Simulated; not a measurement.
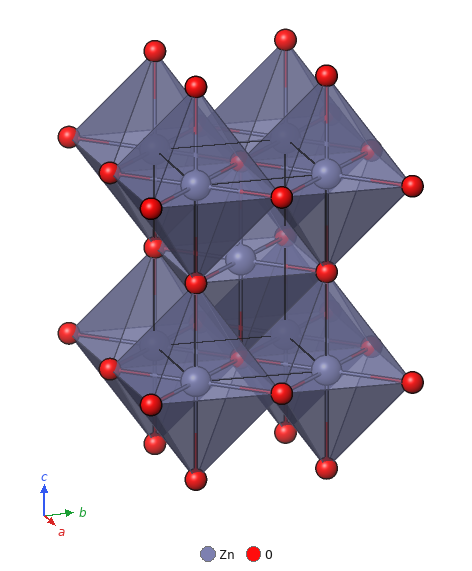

Drawn in the polyhedral manner and seen slightly off an axis. The frame is the conventional unit cell; atoms at its boundary are shown with their periodic copies. A few atoms beyond the faces are included.

ZnO, space group I4/mmm (No. 139), a = 3.018 Å, b = 3.018 Å, c = 4.495 Å, α = 90.00°, β = 90.00°, γ = 90.00°. It derives from a structure type filled with these elements by a generator (whether the compound takes this form wasn't checked). The cell was then strained or its atoms displaced on purpose. It was run through an electronic-structure code as a DFT input.

This one geometry was computed with an electronic-structure code (DFT, plane waves, PAW) at three levels of theory: PBE, r2SCAN and HSE06. It was relaxed with r2SCAN and then strained.

Q: Which level gives the highest pressure at this volume, and what does that say about its equilibrium volume?

A: Highest: PBE (-0.7 GPa), which points to the largest equilibrium volume. Lowest, with the smallest volume: r2SCAN (-8.3 GPa). Levels within 0.5 GPa of each other can't be told apart.

Q: How does the band gap change with the level of theory?

A: PBE: a gap of 0.59 eV, indirect; r2SCAN: a gap of 1.19 eV, indirect; HSE06: a gap of 2.31 eV, indirect.

Q: Collect the results in a table.

A:
| level | cutoff (eV) | k-mesh of the run's cell | gap (eV) | pressure (GPa) |
| --- | --- | --- | --- | --- |
| PBE | 420 | 10×10×10 | 0.59 | -0.7 |
| r2SCAN | 500 | 10×10×10 | 1.19 | -8.3 |
| HSE06 | 420 | 8×8×8 | 2.31 | -7.3 |

Gaps are taken on the k-mesh or band path of each run.

Wall time of the runs with 2 atoms in the input: PBE single point, 0.92 s; r2SCAN single point, 1.5 s; HSE06 single point, 22 s. They ran on 4 threads (processor not recorded). This isn't a like-for-like benchmark. The program was a development build.
